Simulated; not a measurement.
**Run report: AlO₂, geometry relaxation (part 2 of 2)**

AlO₂ (R-3m, 3 atoms in the cell); DFT PBE, scalar-relativistic, plane waves, PAW, spin-polarised; cutoff 420 eV, 18×18×18 k-mesh, Gaussian smearing of 0.1 eV, collinear spins. The structure was made by a generator, so it may or may not be a known phase.

Geometry of the input (Å; fractional positions):
```
1.4584  0.8420  4.0191
-1.4584  0.8420  4.0191
0.0000  -1.6840  4.0191
Al 0.0000  0.0000  0.0000
O  0.5910  0.5910  0.5910
O  0.4090  0.4090  0.4090
```

**What the program printed, continued**
```
SCF iter   1: F=—  HF=-1673.548428 eV  |F-HF|=—  |Δ(HF+E_count)|=         —  Δρ=6.44e-5 (↑6.44e-5 ↓5.44e-5)  dr2=2.42e-7  dr2_m=1.36e-8  M=0.647 μB ∫|m|=0.673 μB  β_m=0.30  ethr=3.88e-8  ⟨swp⟩=3.1  Hψ=127387  notcnv=0
SCF iter   2: F=—  HF=-1673.548453 eV  |F-HF|=—  |Δ(HF+E_count)|=   2.50e-5  Δρ=4.40e-5 (↑4.40e-5 ↓3.74e-5)  dr2=9.40e-8  dr2_m=6.66e-9  M=0.647 μB ∫|m|=0.673 μB  β_m=0.51  ethr=1.61e-9  ⟨swp⟩=2.3  Hψ=20660  notcnv=0
SCF iter   3: F=—  HF=-1673.548476 eV  |F-HF|=—  |Δ(HF+E_count)|=   2.27e-5  Δρ=1.11e-5 (↑1.11e-5 ↓9.06e-6)  dr2=7.38e-9  dr2_m=1.32e-9  M=0.647 μB ∫|m|=0.673 μB  β_m=0.53  ethr=6.27e-10  ⟨swp⟩=2.4  Hψ=23081  notcnv=0
SCF iter   4: F=—  HF=-1673.548477 eV  |F-HF|=—  |Δ(HF+E_count)|=   1.39e-6  Δρ=1.65e-6 (↑1.40e-6 ↓1.65e-6)  dr2=1.07e-10  dr2_m=5.36e-10  M=0.647 μB ∫|m|=0.673 μB  β_m=0.76  ethr=4.92e-11  ⟨swp⟩=2.0  Hψ=21619  notcnv=0
SCF iter   5: F=—  HF=-1673.548477 eV  |F-HF|=—  |Δ(HF+E_count)|=   1.84e-7  Δρ=1.11e-6 (↑1.11e-6 ↓9.97e-7)  dr2=3.50e-11  dr2_m=3.00e-10  M=0.647 μB ∫|m|=0.673 μB  β_m=0.88  ethr=1.00e-12  ⟨swp⟩=6.1  Hψ=60682  notcnv=0
SCF iter   6: F=—  HF=-1673.548477 eV  |F-HF|=—  |Δ(HF+E_count)|=  3.76e-10  Δρ=5.34e-7 (↑5.34e-7 ↓4.58e-7)  dr2=2.30e-11  dr2_m=5.80e-11  M=0.647 μB ∫|m|=0.673 μB  β_m=0.94  ethr=1.00e-12  ⟨swp⟩=6.0  Hψ=58396  notcnv=0
SCF iter   7: F=-1673.548477 eV  HF=-1673.548477 eV  |F-HF|=0.00e0  |Δ(HF+E_count)|=  1.63e-10  Δρ=3.92e-8 (↑3.30e-8 ↓3.92e-8)  dr2=5.40e-13  dr2_m=3.36e-14  M=0.647 μB ∫|m|=0.673 μB  ethr=1.00e-12  ⟨swp⟩=5.8  Hψ=55598  notcnv=0
SCF 5 converged in 7 iterations: F = -1673.548477 eV  dr2 = 5.40e-13
relax step   5: F+E_penalty+E_count = -1673.54847700 eV  Δ(F+E_penalty+E_count) = -1.042e-3 eV  max|allowed force component| = 1.155e-3 eV/Å  Δτ_max = 0.0000 Å  P = +0.074 GPa  Ω = 29.801 Å³  stress off target by 1.14e-1 GPa  SCF on the basis re-selected at this cell (its energy is not comparable with the rows above)  (7 SCF iters)
basis re-selected at this cell: Δ(F+E_penalty+E_count) = -1.042e-3 eV, ΔP = +0.066 GPa vs the last step (what re-selecting the basis moved, of the pressure what is left beyond the Pulay correction that the steps carried, after the strain that the cell walked since its last selection, with what the two solves' SCF thresholds leave and, on support functions, any second-order correction that the steps lacked; it is no measure of the basis error at this ecutwfc). This SCF's stress stands 1.14e-1 GPa from its target on what of the cell is left free (relax.cell.stress_tol is 5.00e-2 GPa) and its largest allowed force component is 1.16e-3 eV/Å (relax.f_tol is 1.00e-2 eV/Å): not within both, so this SCF does not close the relaxation
Crystal: 3 atoms, lattice volume = 29.812 Å³
iter 1 solved again at ethr=4.96e-9 eV; its pass at ethr=3.10e-3 eV (dr2=7.44e-7 eV) is discarded
SCF iter   1: F=—  HF=-1673.548420 eV  |F-HF|=—  |Δ(HF+E_count)|=         —  Δρ=3.46e-5 (↑2.65e-5 ↓3.46e-5)  dr2=6.00e-7  dr2_m=6.07e-8  M=0.648 μB ∫|m|=0.673 μB  β_m=0.30  ethr=4.96e-9  ⟨swp⟩=2.4  Hψ=93651  notcnv=0
preconditioner: auto → none  [metal: Δε(μ)=0.003 eV  Ē_g=17.356 eV  σ=0.100 eV  W_gap=0.02  n_scr=2 (ndim 8)  ℏωp=26.3 eV  f_vac=0.018  D(μ)=1.02/eV (n_scr^D=2)]
SCF iter   2: F=—  HF=-1673.548420 eV  |F-HF|=—  |Δ(HF+E_count)|=   1.45e-7  Δρ=2.17e-5 (↑2.00e-5 ↓2.17e-5)  dr2=1.62e-7  dr2_m=5.19e-8  M=0.648 μB ∫|m|=0.673 μB  β_m=0.50  ethr=4.00e-9  ⟨swp⟩=2.0  Hψ=20072  notcnv=0
iter 3 did not close the SCF: its close was put off for a magnetic moment that had not settled (scf_convergence_deferred on its scf_iter line)
SCF iter   3: F=-1673.548420 eV  HF=-1673.548420 eV  |F-HF|=1.16e-8  |Δ(HF+E_count)|=   1.06e-8  Δρ=1.11e-5 (↑1.03e-5 ↓1.11e-5)  dr2=7.74e-9  dr2_m=2.76e-8  M=0.648 μB ∫|m|=0.673 μB  β_m=0.65  ethr=2.16e-10  ⟨swp⟩=5.1  Hψ=75954  notcnv=0
iter 4 did not close the SCF: its close was put off for a magnetic moment that had not settled (scf_convergence_deferred on its scf_iter line)
SCF iter   4: F=-1673.548420 eV  HF=-1673.548420 eV  |F-HF|=2.87e-9  |Δ(HF+E_count)|=   2.42e-8  Δρ=9.16e-6 (↑9.16e-6 ↓6.22e-6)  dr2=4.34e-9  dr2_m=1.54e-8  M=0.648 μB ∫|m|=0.674 μB  β_m=0.82  ethr=5.16e-11  ⟨swp⟩=5.0  Hψ=71415  notcnv=0
iter 5 did not close the SCF: its close was put off for a magnetic moment that had not settled (scf_convergence_deferred on its scf_iter line)
SCF iter   5: F=-1673.548420 eV  HF=-1673.548420 eV  |F-HF|=6.32e-10  |Δ(HF+E_count)|=   1.55e-8  Δρ=5.74e-6 (↑4.01e-6 ↓5.74e-6)  dr2=3.86e-9  dr2_m=5.82e-9  M=0.648 μB ∫|m|=0.674 μB  β_m=0.91  ethr=2.89e-11  ⟨swp⟩=5.0  Hψ=70731  notcnv=0
SCF iter   6: F=-1673.548420 eV  HF=-1673.548420 eV  |F-HF|=2.36e-11  |Δ(HF+E_count)|=   8.21e-9  Δρ=3.95e-7 (↑3.95e-7 ↓3.63e-7)  dr2=3.90e-11  dr2_m=2.25e-11  M=0.648 μB ∫|m|=0.674 μB  ethr=2.57e-11  ⟨swp⟩=5.0  Hψ=72835  notcnv=0
SCF 6 converged in 6 iterations: F = -1673.548420 eV  dr2 = 3.90e-11
relax step   6: F+E_penalty+E_count = -1673.54842007 eV  Δ(F+E_penalty+E_count) = +5.693e-5 eV  max|allowed force component| = 1.761e-4 eV/Å  Δτ_max = 0.0001 Å  P = +0.003 GPa  Ω = 29.812 Å³  energy of the carried Pulay correction = -6.223e-5 eV  (6 SCF iters, dr2 threshold 3.24e-8 eV, accepted)
iter 1 solved again at ethr=3.48e-8 eV; its pass at ethr=3.10e-3 eV (dr2=5.22e-6 eV) is discarded
SCF iter   1: F=—  HF=-1673.548484 eV  |F-HF|=—  |Δ(HF+E_count)|=         —  Δρ=2.69e-6 (↑2.69e-6 ↓2.20e-6)  dr2=9.49e-10  dr2_m=3.76e-11  M=0.648 μB ∫|m|=0.674 μB  β_m=0.30  ethr=3.48e-8  ⟨swp⟩=3.2  Hψ=127509  notcnv=0
preconditioner: auto → none  [metal: Δε(μ)=0.001 eV  Ē_g=17.356 eV  σ=0.100 eV  W_gap=0.01  n_scr=2 (ndim 8)  ℏωp=26.3 eV  f_vac=0.018  D(μ)=1.02/eV (n_scr^D=2)]
SCF iter   2: F=—  HF=-1673.548484 eV  |F-HF|=—  |Δ(HF+E_count)|=   2.47e-8  Δρ=1.79e-6 (↑1.79e-6 ↓1.48e-6)  dr2=3.75e-10  dr2_m=2.09e-11  M=0.648 μB ∫|m|=0.674 μB  β_m=0.54  ethr=6.32e-12  ⟨swp⟩=2.7  Hψ=24482  notcnv=0
SCF iter   3: F=-1673.548484 eV  HF=-1673.548484 eV  |F-HF|=3.52e-11  |Δ(HF+E_count)|=   1.18e-9  Δρ=3.21e-7 (↑3.21e-7 ↓3.00e-7)  dr2=2.76e-11  dr2_m=2.79e-12  M=0.648 μB ∫|m|=0.674 μB  ethr=1.00e-12  ⟨swp⟩=4.5  Hψ=72705  notcnv=0
SCF 7 converged in 3 iterations: F = -1673.548484 eV  dr2 = 2.76e-11
relax step   7: F+E_penalty+E_count = -1673.54848362 eV  Δ(F+E_penalty+E_count) = -6.355e-5 eV  max|allowed force component| = 1.740e-4 eV/Å  Δτ_max = 0.0000 Å  P = +0.005 GPa  Ω = 29.812 Å³  stress off target by 6.57e-3 GPa  SCF on the basis re-selected at this cell (its energy is not comparable with the rows above)  (3 SCF iters)
```

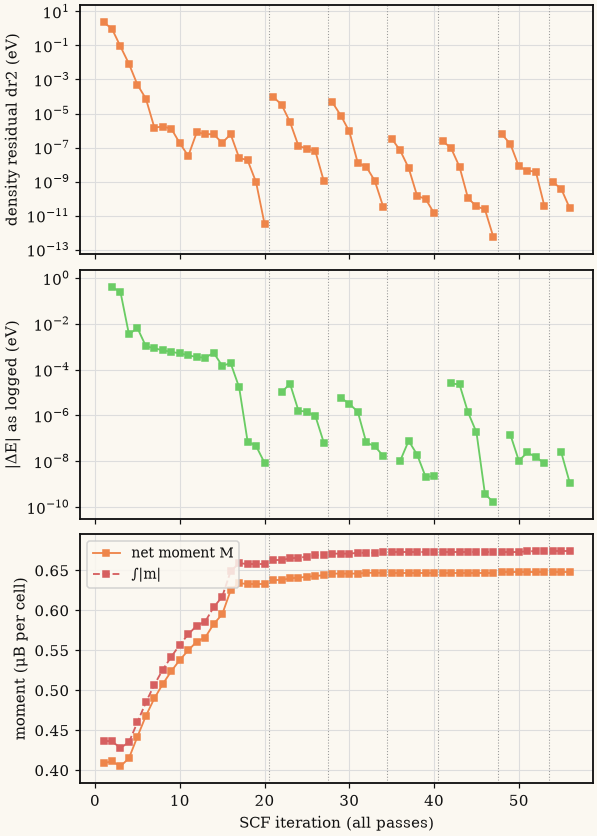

Fig. 1: Convergence of the self-consistent field: density residual dr2, size of the energy change and magnetic moment against the SCF iteration. The dotted lines part the SCF passes of the relaxation: geometry steps, rejected trials and re-solves on a re-selected basis. The 7 passes take 3 to 20 iterations each, 56 in all. The net moment goes from 0.4 to 0.6 μB per cell.

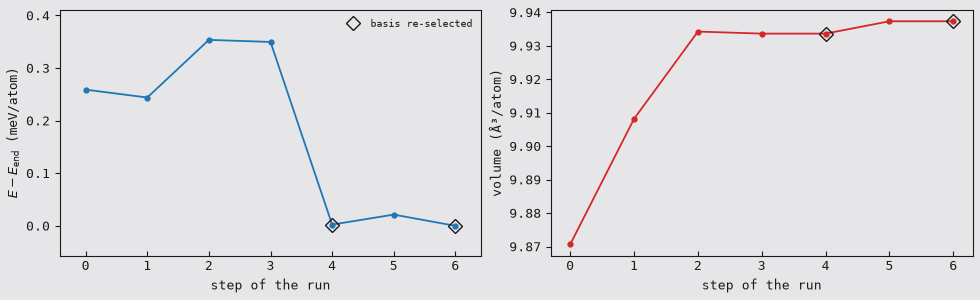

Fig. 2: Progress of the relaxation, step by step (the first geometry is step 0 here and step 1 in the log). After 4 geometry steps the energy has fallen by 0.2 meV per atom. The largest force component goes from 0.06 to 0.00017 eV/Å. Pressure: 0.62 GPa at the start and 0.01 GPa at the end. 1 further SCF at an unchanged geometry re-selected the plane-wave basis for the new cell. The largest moves relative to the cell, 0.006 Å, are those of O2 and O3. Al stays in place. Cell: a = b 2.917 → 2.924 Å (+0.3 %), c 12.057 → 12.078 Å (+0.2 %). Volume +0.7 %. The space group stays R-3m (No. 166). The energy change given includes the shifts at the re-selections in mid-walk, which come without any move. A last SCF at the same geometry on a re-selected plane-wave basis shifts the energy by next to nothing (0.0 meV per atom). (Atoms are counted from 1 in the order of the input.)

```
basis re-selected at this cell: Δ(F+E_penalty+E_count) = -6.355e-5 eV, ΔP = +0.002 GPa vs the last step (what re-selecting the basis moved, of the pressure what is left beyond the Pulay correction that the steps carried, after the strain that the cell walked since its last selection, with what the two solves' SCF thresholds leave and, on support functions, any second-order correction that the steps lacked; it is no measure of the basis error at this ecutwfc). This SCF's stress stands 6.57e-3 GPa from its target on what of the cell is left free (relax.cell.stress_tol is 5.00e-2 GPa) and its largest allowed force component is 1.74e-4 eV/Å (relax.f_tol is 1.00e-2 eV/Å): within both
SCF converged after 3 iterations
Magnetization: 0.6484 μB (7.8242 up, 7.1758 down)
Absolute magnetization: 0.6742 μB (∫|ρ↑−ρ↓|, with the PAW one-centre terms)
Spin contamination: 0.0016 ħ² per cell (⟨S²⟩ above its minimum at these occupations)
Per-site moments (μB) at R_I (Å): [(-0.0010669265449449465, 0.7907835918861866), (0.2941341309606186, 0.7907835918861872), (0.2941341309606185, 0.7907835918861866)]
Free energy (F): -1673.548484 eV
Harris-Foulkes:  -1673.548484 eV  (|F-HF|=3.52e-11)
Internal energy: -1673.543401 eV  (E = F + TS)
E sigma→0 (E₀):  -1673.545942 eV
Entropy (-TS):   -0.005082 eV (-1.694 meV/atom)
Fermi energy:    5.407187 eV
--- Per-component energies (eV) ---
  E_band       = -21.134752
  E_kinetic    = 377.177225
  E_local      = -730.392923  (includes V_loc(G=0)·N_el)
  E_nonlocal   = 105.517546
  E_hartree    = 259.861668
  E_xc         = -188.180586
  E_vxc        = -218.442656  (∫ρ·V_xc dr)
  E_paw        = -783.200109  (= ΣΔE_a)
  E_vpaw       = -74.722171  (= ΣTr[D̂ρ^β])
  E_aug_tail   = 0.004823  (compensation charges beyond the density's cutoff)
  E_ewald      = -714.331043
  E_smearing   = -0.005082  (= −TS)
  E_closure    = 0.000000  (closes the sum)
  Σ components = -1673.548484   (vs F -1673.548484, Δ=0.00e0)
--- Forces (eV/Å), atoms counted from 1 ---
  atom   1  Al    -0.00000000     0.00000000    -0.00000000
  atom   2  O     -0.00000000    -0.00000000    -0.00017398
  atom   3  O      0.00000000     0.00000000     0.00017398
  max |Σ_I F_I| component: 2.71e-20 eV/Å
--- Stress (GPa, compression-positive) ---
        0.006569       0.000000       0.000000
        0.000000       0.006569       0.000000
        0.000000      -0.000000       0.003242
  P = ⅓ Tr σ = 0.0055 GPa (0.055 kbar)
--- Band table (eV; the first three rows and the last of 1160) ---
  k-point 0 ↑: bands = ["-14.2183", "-11.1014", "-0.2603", "3.3939", "3.3939", "4.0467", "4.0467", "5.5920", "11.1454", "14.9461", "20.6122", "20.6122"]
  k-point 1 ↑: bands = ["-14.1829", "-11.0999", "-0.2320", "3.2230", "3.3532", "3.9326", "4.0449", "5.6262", "11.3292", "15.0618", "20.2263", "20.6867"]
  k-point 2 ↑: bands = ["-14.0783", "-11.0969", "-0.1531", "2.7637", "3.2440", "3.6511", "4.0323", "5.6896", "11.8202", "15.3820", "19.6059", "20.7728"]
  k-point 579 ↓: bands = ["-13.2480", "-11.5278", "3.3196", "3.3196", "3.4511", "3.5383", "4.7538", "4.7538", "13.0786", "13.5984", "20.2235", "20.2235"]
--- Relaxed structure (5 steps of the walk, 5 accepted, 2 SCFs on fresh bases) ---
  F+E_penalty+E_count = -1673.54848362 eV   max|allowed force component| = 1.740e-4 eV/Å   (the final SCF, on the basis selected at the relaxed cell)
  cell:  # Å, volume = 29.8120 Å³
    - [1.4620361470369811, 0.8441069630567642, 4.026101848091738]
    - [-1.4620361470369811, 0.8441069630567642, 4.026101848091738]
    - [2.2399029392981773e-34, -1.688213926113528, 4.026101848091738]
  atoms:
    - { symbol: Al, position: [2.3604018034410465e-20, 2.3604018034410242e-20, 2.3604018034410417e-20] }
    - { symbol: O, position: [0.5914652700904998, 0.5914652700904998, 0.5914652700904999] }
    - { symbol: O, position: [0.40853472990949996, 0.40853472990949996, 0.4085347299094999] }
--- Löwdin populations: 3 sites ---
  site symbol       q [e]    m [muB]
     0     Al      1.7100    -0.0257
     1      O      6.5913     0.3370
     2      O      6.5913     0.3370
  spilling = 0.007164 (of n_electrons = 15.000000)
```

**File populations.tsv**
```
# site	symbol	l	j	q_up	q_dn
# orbitals = lowdin
# n_electrons = 15.000000
# spilling = 0.007164
0	Al	0_3S	-	0.245084	0.253129
0	Al	1_3P	-	0.597029	0.614718
1	O	0_2S	-	0.851850	0.841152
1	O	1_2P	-	2.612272	2.286013
2	O	0_2S	-	0.851850	0.841152
2	O	1_2P	-	2.612272	2.286013
```

**Trajectory as extended XYZ (Å, eV, eV/Å), 7 frames, from step=1 to step=7**
```
3
Lattice="1.4584 0.8420 4.0191 -1.4584 0.8420 4.0191 0.0000 -1.6840 4.0191" Properties=species:S:1:pos:R:3:forces:R:3 step=1 energy=-1673.54771 pressure_GPa=0.62
Al    0.0000    0.0000    0.0000    0.0000   0.0000   0.0000
O     0.0000    0.0000    7.1259    0.0000   0.0000   0.0595
O     0.0000    0.0000    4.9315    0.0000   0.0000  -0.0595
3
Lattice="1.4609 0.8434 4.0206 -1.4609 0.8434 4.0206 0.0000 -1.6869 4.0206" Properties=species:S:1:pos:R:3:forces:R:3 step=2 energy=-1673.54775 pressure_GPa=0.31
Al    0.0000    0.0000    0.0000    0.0000   0.0000   0.0000
O     0.0000    0.0000    7.1327    0.0000   0.0000   0.0000
O     0.0000    0.0000    4.9291    0.0000   0.0000   0.0000
3
Lattice="1.4615 0.8438 4.0276 -1.4615 0.8438 4.0276 0.0000 -1.6876 4.0276" Properties=species:S:1:pos:R:3:forces:R:3 step=3 energy=-1673.54742 pressure_GPa=0.03
Al    0.0000    0.0000    0.0000    0.0000   0.0000   0.0000
O     0.0000    0.0000    7.1467    0.0000   0.0000  -0.0034
O     0.0000    0.0000    4.9361    0.0000   0.0000   0.0034
3
Lattice="1.4617 0.8439 4.0266 -1.4617 0.8439 4.0266 0.0000 -1.6878 4.0266" Properties=species:S:1:pos:R:3:forces:R:3 step=4 energy=-1673.54743 pressure_GPa=0.01
Al    0.0000    0.0000    0.0000    0.0000   0.0000   0.0000
O     0.0000    0.0000    7.1447    0.0000   0.0000  -0.0011
O     0.0000    0.0000    4.9351    0.0000   0.0000   0.0011
3
Lattice="1.4617 0.8439 4.0266 -1.4617 0.8439 4.0266 0.0000 -1.6878 4.0266" Properties=species:S:1:pos:R:3:forces:R:3 step=5 energy=-1673.54848 pressure_GPa=0.07
Al    0.0000    0.0000    0.0000    0.0000   0.0000   0.0000
O     0.0000    0.0000    7.1447    0.0000   0.0000  -0.0012
O     0.0000    0.0000    4.9351    0.0000   0.0000   0.0012
3
Lattice="1.4620 0.8441 4.0261 -1.4620 0.8441 4.0261 0.0000 -1.6882 4.0261" Properties=species:S:1:pos:R:3:forces:R:3 step=6 energy=-1673.54842 pressure_GPa=0.00
Al    0.0000    0.0000    0.0000    0.0000   0.0000   0.0000
O     0.0000    0.0000    7.1439    0.0000   0.0000  -0.0002
O     0.0000    0.0000    4.9344    0.0000   0.0000   0.0002
3
Lattice="1.4620 0.8441 4.0261 -1.4620 0.8441 4.0261 0.0000 -1.6882 4.0261" Properties=species:S:1:pos:R:3:forces:R:3 step=7 energy=-1673.54848 pressure_GPa=0.01
Al    0.0000    0.0000    0.0000    0.0000   0.0000   0.0000
O     0.0000    0.0000    7.1439    0.0000   0.0000  -0.0002
O     0.0000    0.0000    4.9344    0.0000   0.0000   0.0002
```

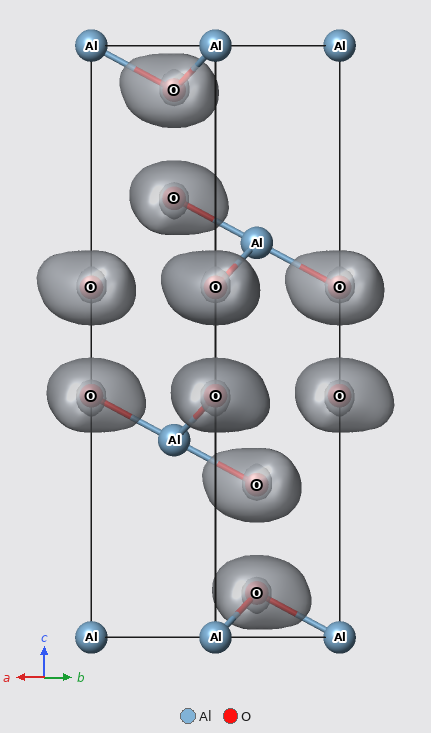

Fig. 3: Isosurface of the ELF at 0.65 (grey), seen along [110]. Core shells and regions of very low density are left out. Sticks mark near contacts. The outline is the cell set on symmetry axes. Profiles from the grid: Al–O (1.92 Å): the ELF is about 0.80 at the midpoint. The plotted fields are those of the smooth pseudo-waves, so they aren't physical inside the PAW spheres.

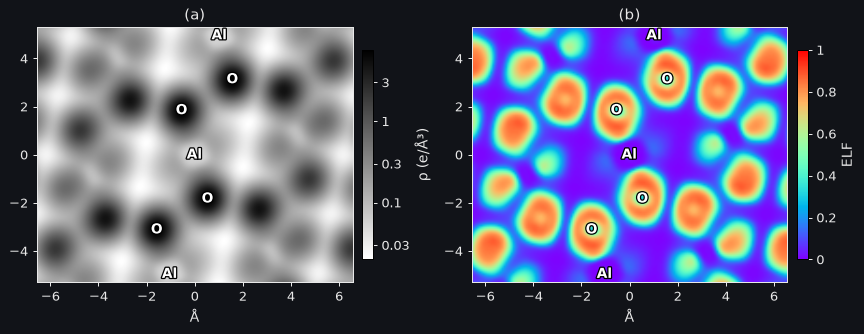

Fig. 4: (a) valence charge density (pseudo); (b) ELF on the (111) plane of the conventional cell. Atoms in the plane: Al and O. Al–O (1.92 Å): ρ is about 0.57 e/Å³ halfway; the ELF is about 0.80 at the midpoint. Away from the nuclei the density in this plane falls to 0.02 e/Å³ at its lowest.

**Key numbers**

| quantity | value |
| --- | --- |
| outcome | converged |
| space group (tolerance 0.01 Å) | R-3m (166) |
| electrons treated | 15 |
| free energy | −1673.5485 eV |
| Fermi energy | 5.407 eV |
| gap on the k-point mesh | none (metallic) |
| net moment of the cell | 0.65 μB |
| integrated absolute moment | 0.67 μB |
| pressure | 0.01 GPa |
| final volume | 29.81 Å³ |
| largest force (length of the vector) at the end | under 0.001 eV/Å |
| final cell | a = 4.366 Å, b = 4.366 Å, c = 4.366 Å, α = 39.13°, β = 39.13°, γ = 39.13° |
| hardware | 1 thread of Arm Neoverse V1, 24 GiB of memory available, shared host |
| wall time | 5 min |
| peak memory | 0.62 GiB |
